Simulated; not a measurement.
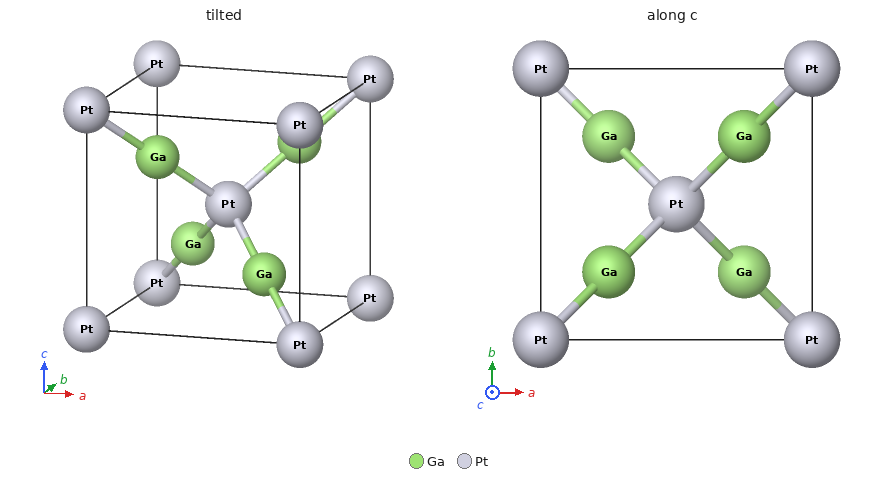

Structure drawing (ball-and-stick), viewed slightly off an axis and along the c axis. The edges of the conventional unit cell are marked. Cell: a = 5.50 Å, b = 5.50 Å, c = 5.50 Å, α = 90.00°, β = 90.00°, γ = 90.00°.

Its origin is a random cell made by a generator, so it need not be a real form of the compound. Earlier steps of the study, as a rule a relaxation of our own, may have changed the cell and positions, so they can lie some per cent off the listed ones. A calculation with the program used it as input.

What is this?

Answer. The compound is Ga₂Pt. The symmetry is that of Pn-3m (No. 224), on a primitive cubic lattice. Structure type: cuprite (Cu₂O) type. With Z = 2, the cell contains 4 Ga, 2 Pt. Each Ga atom is coordinated by two Pt in a linear arrangement at about 2.4 Å. Each Pt has four Ga in a tetrahedral arrangement at about 2.4 Å. The bonds build a three-dimensional framework.

All computed values are from the program, DFT PBE, scalar-relativistic, plane waves, PAW. Settings: a 420 eV plane-wave basis, 8×8×8 k-points, Gaussian smearing of 0.1 eV, no spin polarisation.

Is the electronic structure metallic or gapped?

Answer. No gap: in this calculation bands cross the Fermi level.

What net charge does each kind of atom have (Bader)?

Answer. Ga +0.53 e; Pt -1.06 e.

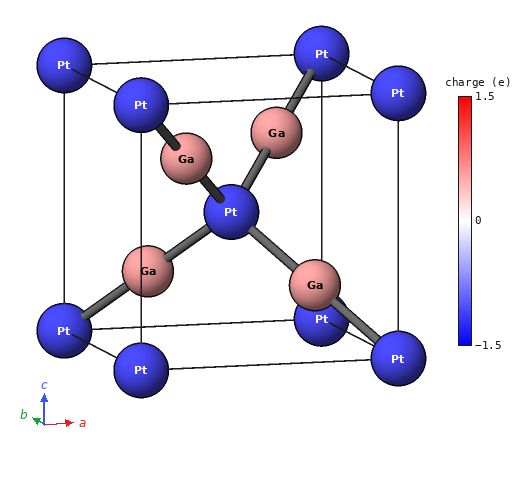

The atoms coloured by those charges. The run's cell of 6 atoms is drawn.

Has the structure come to rest?

Answer. Yes. All forces vanish to within 0.01 eV/Å. The pressure is 0.0 GPa, close to zero.

Cost: a run of the PBE single point behind this (6 atoms in its input) needed 2.6 min of wall time on one thread of Intel Xeon Platinum 8375C (Ice Lake), with a peak memory of 0.8 GiB. Launch command: `dft run input.yaml --threads 1 --pin off --max-ram 2560MiB --backend cpu --events-out ev --progress --plain --runs-dir out`. The host was shared, and the program was a development build.
